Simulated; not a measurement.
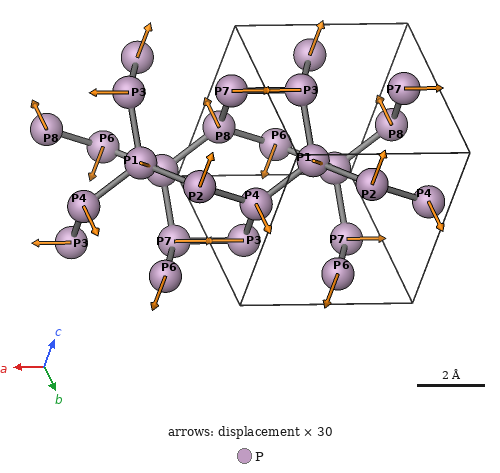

This is a relaxation of a crystal of P (a generated structure, set up in Ia-3) (coarse preliminary run). The starting structure is drawn; orange arrows show the displacements (the part carried along by the change of the cell is left out), 30 times their true length.

A ball-and-stick model of the cell of the calculation, repeated 2 × 1 × 1 with one cell outlined, seen from a free direction.

Method: DFT PBE, scalar-relativistic, plane waves, PAW.

The input:
```yaml
crystal:
  lattice:
    - [-2.9929074, 2.9929074, 2.9929074]
    - [2.9929074, -2.9929074, 2.9929074]
    - [2.9929074, 2.9929074, -2.9929074]
  atoms:
    - { symbol: P, position: [0.70214999, 0.70214999, 0.70214999] }
    - { symbol: P, position: [0.5, 0.0, 0.79785001] }
    - { symbol: P, position: [0.79785001, 0.5, 0.0] }
    - { symbol: P, position: [0.0, 0.79785001, 0.5] }
    - { symbol: P, position: [0.29785001, 0.29785001, 0.29785001] }
    - { symbol: P, position: [0.5, 0.0, 0.20214999] }
    - { symbol: P, position: [0.20214999, 0.5, 0.0] }
    - { symbol: P, position: [0.0, 0.20214999, 0.5] }
basis:
  ecutwfc: 420
kpoints:
  mp_grid: { grid: [4, 4, 4] }
hamiltonian:
  xc: pbe
scf:
  occupations: { method: gaussian, width: 0.1 }
  lower_state_search: "off"
output:
  forces: true
  stress: true
  eigenvalues: true
relax:
  adjacent_minimum: "off"
  f_tol: 0.04
  max_steps: 70
  cell: { stress_tol: 0.4 }
```

Launched with:
```bash
dft run input.yaml --threads 1 --pin off --max-ram 2560MiB --backend cpu --events-out ev --progress --plain --runs-dir out
```

Describe the change and its energy.

Answer. The largest moves relative to the cell, 0.040 Å, are those of 8 atoms (P1, P2, P3, P4 and others). P5 goes along [1 1 1]. The drawn cell changes as follows: a = b = c 5.184 → 5.783 Å (+11.5 %); the volume changes by +38.8 %. Near-neighbour distances that change, for instance: P1–P2 2.155 → 2.417 Å, P1–P5 2.096 → 2.257 Å. The space group stays Ia-3 (No. 206). After 6 accepted moves (8 points after the start) the energy has fallen by 3.091 eV per cell of the calculation. The largest force component goes from 0.82 to 0.0039 eV/Å. Pressure: 33.82 GPa at the start and −0.09 GPa at the end. The SCF was repeated twice at an unchanged geometry on a basis and grid sized afresh for the cell, which shifted the energy by 78.2 meV per cell of the calculation at most. The run took 21 s on 1 thread of Intel(R) Xeon(R) Processor (shared host), peak memory 0.39 GiB.
